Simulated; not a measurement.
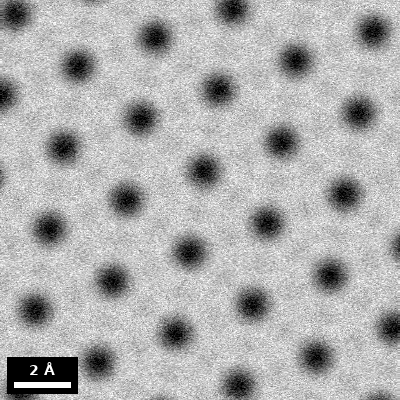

HRTEM-like image of As (P6/mmm, No. 191) along [001]. Simulated in the weak-phase-object approximation with neutral-atom potentials: 200 kV, Cs = 40 µm, defocus −120 Å (negative is underfocus), defocus spread 12 Å, aperture 0.96 1/Å. Shot noise and a slight drift were added. Structure: the geometry relaxed with DFT, BLYP, plane waves (420 eV) with PAW, scalar-relativistic; the starting structure was generated, so it need not be a known form of this composition.

Question: What point resolution do these settings give, and which lattice spacings pass?

Answer: About 1.0 Å (0.66 |Cs|^(1/4) λ^(3/4) with λ = 0.0251 Å). The spacings that carry visible contrast are {110} at 2.51 Å, {300} at 1.45 Å, {220} at 1.25 Å.

Question: Do the atom columns appear dark or bright, and why?

Answer: Dark. With positive Cs and underfocus sin χ is negative over the pass band, so the strongest columns (As) come out darker than the background.

The BLYP relaxation behind this (3 atoms in its input) took 8.3 s (wall time) on 2 threads (processor not recorded). The program was a development build.
